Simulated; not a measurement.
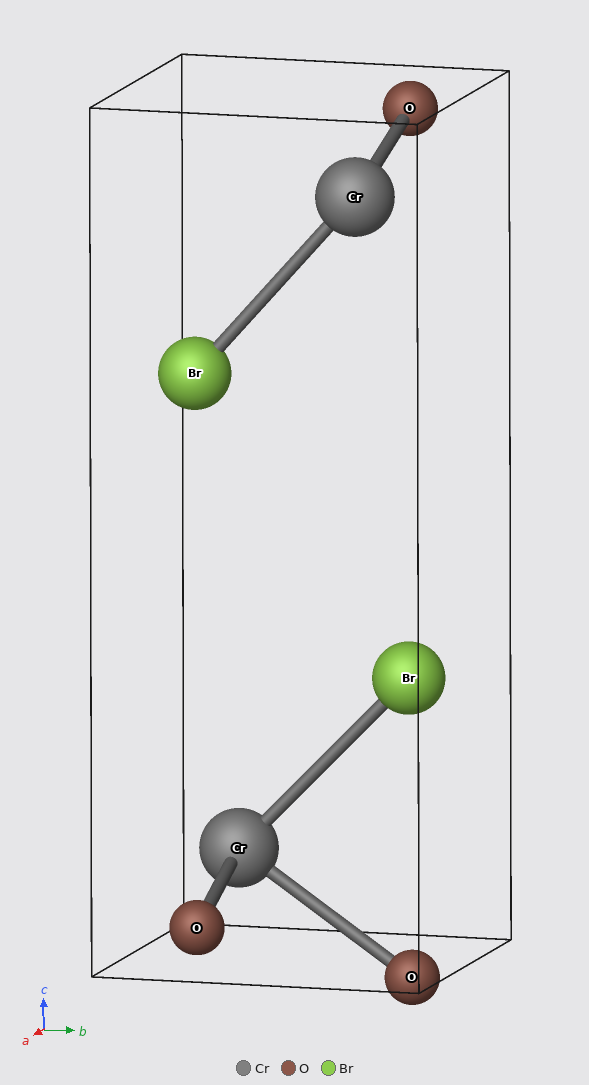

We look at a ball-and-stick model of the crystal slightly off an axis. The simulation cell is drawn as a box.

```cif
data_structure
_symmetry_space_group_name_H-M 'P 1'
_symmetry_Int_Tables_number 1
_cell_length_a 3.7379
_cell_length_b 3.2137
_cell_length_c 8.4438
_cell_angle_alpha 91.196
_cell_angle_beta 89.466
_cell_angle_gamma 91.835
_cell_volume 101.35
loop_
_atom_site_label
_atom_site_type_symbol
_atom_site_fract_x
_atom_site_fract_y
_atom_site_fract_z
_atom_site_occupancy
Cr1 Cr 0.23243 0.23496 0.10572 1
Cr2 Cr 0.74697 0.73852 0.89597 1
O1 O 0.24186 0.76601 0.96724 1
O2 O 0.74455 0.25035 0.04575 1
Br1 Br 0.25744 0.76174 0.31255 1
Br2 Br 0.74215 0.24659 0.68341 1
```

Method used: DFT, PAW plane waves, r2SCAN. It ran with E_cut = 500 eV, 5×6×2 k-mesh, Fermi-Dirac smearing of 0.047 eV, collinear spins.

Q: Where do the moments sit, and how are they aligned?

A: In the lowest state found: ferromagnetic (within this cell). Site moments: 2 Cr +2.3 to +2.4 μB. The net spin moment of the whole cell is 6.0 μB, including what lies between the atoms and on sites without an arrow.

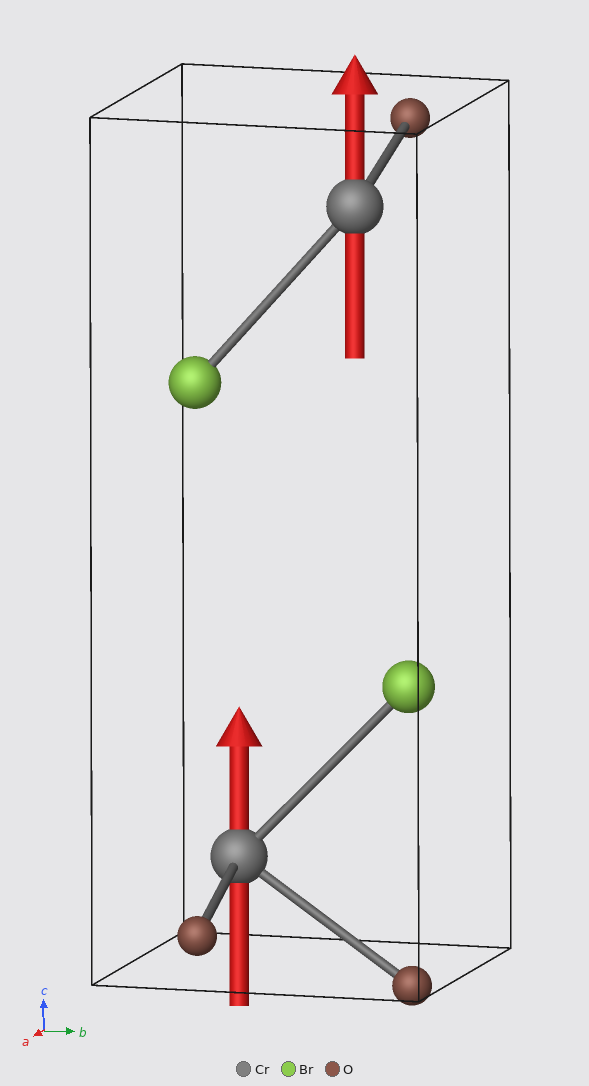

Arrows are the site magnetic moments above 0.25 μB (those induced on non-metal atoms are left out); longer means larger, and red and blue are up and down (without spin-orbit coupling the axis itself is arbitrary).

The picture shows a known structure type with the cell strained and the atoms shaken on purpose; the geometry isn't optimised. It went into a calculation with the program.

At this level of theory the cell isn't at rest (compressed, at 9 GPa and force components up to 1.9 eV/Å), so its distances can differ from those at equilibrium, the more so the softer the solid, and its magnetic state may change on relaxation.

Run time: the run behind this (6 atoms in its input) took 1.7 min of wall time on one thread (processor not recorded). The program was a development build.
